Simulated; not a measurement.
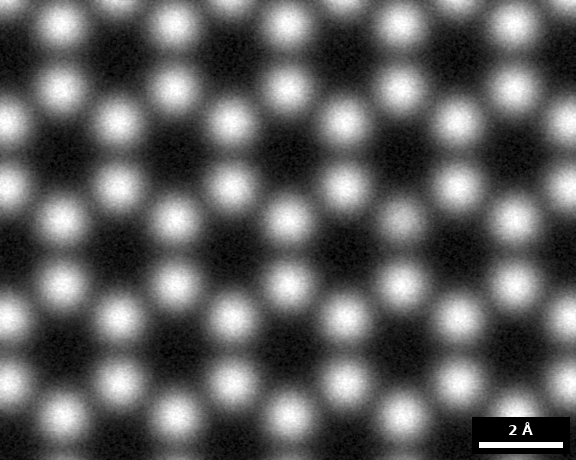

HAADF-like image of W (P6_3/mmc, No. 194) along [001]. The image is simulated as a sum over atoms of Z^1.6, blurred by a 0.85 Å probe (no channelling). The probe carries 15 % of its weight in a tail 2.5 times as wide. The display is stretched by a gamma of 0.65; percentages refer to the linear signal. Shot noise and a slight drift were added.

The sample is 2 repeats (9.9 Å) thick. One point defect was put into the perfect crystal, without relaxing the atoms around it. Brightness is counted from the darkest point of the image. Host structure: coordinates from a relaxation at fixed volume with DFT r2SCAN, scalar-relativistic, plane waves, PAW; the starting structure was generated, so it need not be a known form of this composition.

> Where is the defect (in Å from the left and the top edge), and what does its contrast suggest?

At about 10 Å from the left and 5 Å from the top. The column is dimmer, which points to a vacancy or a lighter atom. The column holds 2 atoms (W) through the sample, and one W atom is replaced by Mo, so its peak drops to about 70 % of that of its equals.

The r2SCAN fixed-volume relaxation behind this (2 atoms in its input) took 25 s of wall time on 2 threads (processor not recorded). The program was a development build.
